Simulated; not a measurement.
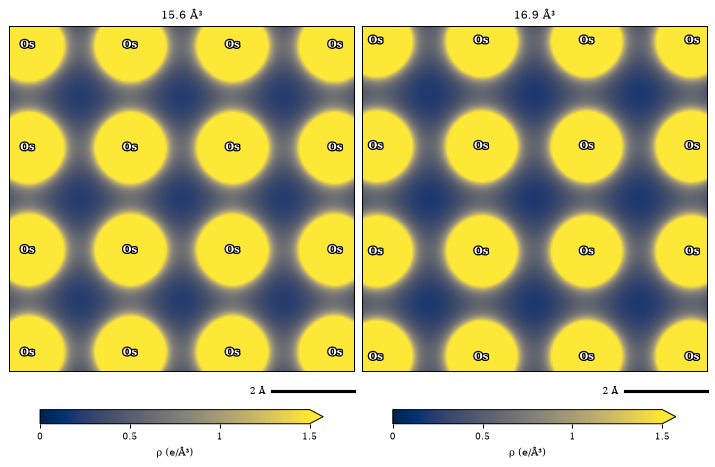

Os. The valence pseudo-density of cells scaled evenly to different volumes (given per atom above each panel), on the (100) plane of each (indices in the axes of the cell below), at one length scale and on one colour scale.

A generated structure, not necessarily the stable one; computed without spin polarisation.

Level of theory: DFT, RPBE, plane waves (420 eV) with PAW, scalar-relativistic.

In a PAW calculation such maps are meaningful between the atoms, not at the nuclei.

The largest cell:

```
CELL_PARAMETERS angstrom
2.56838 0.00000 0.00000
0.00000 2.56838 0.00000
0.00000 0.00000 2.56838
ATOMIC_POSITIONS crystal
Os 0.00000 0.00000 0.00000
```

| volume (Å³/atom) | Os–Os contact in the plane (Å) | ρ at its midpoint (e/Å³) | 
| --- | --- | --- |
| 15.59 | 2.498 | 0.652 | 
| 16.26 | 2.534 | ? | 
| 16.94 | 2.568 | 0.575 | 

What values belong in the row with question marks?

Answer. Over the known rows ln ρ falls by 1.80 per Å of Os–Os distance (the line through the two), which gives 0.611 e/Å³ at 2.534 Å; the calculation gives 0.613 e/Å³.

Time and hardware: 3 timed runs behind this needed 0.72 to 1.3 s of wall time each, on 2 threads of Intel Xeon Platinum 8559C (Emerald Rapids). The hosts were shared, so the times are rough. The program was a development build.
